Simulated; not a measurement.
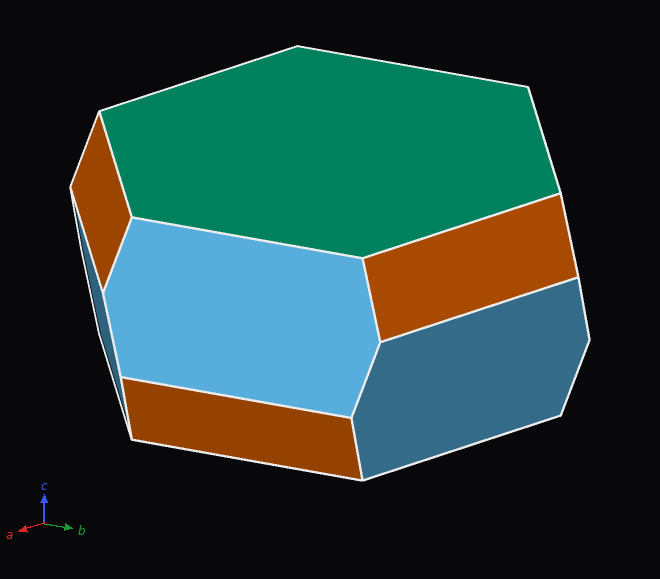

The shape was computed with the Donnay–Harker form of the Bravais–Friedel law: planes with larger spacing d grow more slowly and so show as larger faces; centring, glide planes and screw axes halve or divide d. Faces of one form share a colour. Cell of CuSbTe2: space group R-3m (No. 166), a = 4.175 Å, b = 4.175 Å, c = 20.359 Å, α = 90.00°, β = 90.00°, γ = 120.00°. Geometry: the structure of a calculation's input, shown in its standard cell. It was generated, so it need not be a known form of this composition. Forms under 0.4 % of the area are left out.

Q: Index the forms that can be seen.

A: teal: {003} (d = 6.79 Å, 44 % of the area); blue: {101} (d = 3.56 Å, 38 % of the area); orange: {012} (d = 3.41 Å, 18 % of the area).

Timing: the HSE06 single point behind this (4 atoms in its input) took 68 s (wall time) on 4 threads (processor not recorded). The program was a development build.
